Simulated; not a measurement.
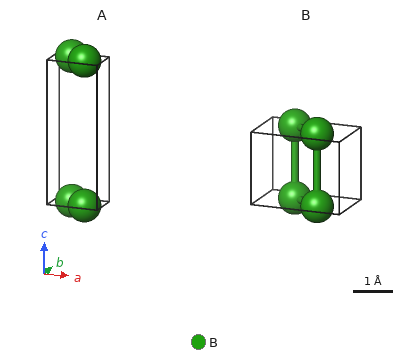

Two geometries of a crystal of B (a generated structure, set up in P6/mmm) (coarse preliminary run), drawn at one scale. One is the start of a relaxation, the other its converged end. A ball-and-stick model of the cell of the calculation, seen slightly off an axis.

All numbers below come from an electronic-structure code, DFT PBE, scalar-relativistic, plane waves, PAW. Settings: plane-wave cutoff 420 eV; k-point mesh 12 × 12 × 4; occupations gaussian; smearing width 0.1 eV; no spin polarisation; cell and atoms relaxed; force threshold 0.04 eV/Å; at most 70 steps.

### Which of the two is the end point?

Structure B is the relaxed one. No atom moves by more than 0.005 Å relative to the cell. The drawn cell changes as follows: a = b 1.714 → 3.025 Å (+76.4 %), c 3.789 → 1.897 Å (−49.9 %); the volume changes by +55.9 %. Some distances before and after: B–B 3.789 → 1.897 Å, B–B 1.980 → 3.493 Å, B–B 1.714 → 3.025 Å, B–B 0.990 → 1.746 Å. The space group stays P6/mmm (No. 191). After 29 accepted moves (32 points after the start) the energy has fallen by 41.643 eV per cell of the calculation. All forces vanish by symmetry, so only the cell relaxes. The pressure goes from 1081.57 to 0.01 GPa. At 3 points the geometry stayed and the basis and grid were re-selected for the new cell (energy shift of 1.594 eV per cell of the calculation at most each time). Cost: 20 s on 1 thread of Arm Neoverse V1, on a shared host, peak memory 0.25 GiB.

Limits of the set-up: the k-point mesh may be coarse for a cell with partly filled bands.
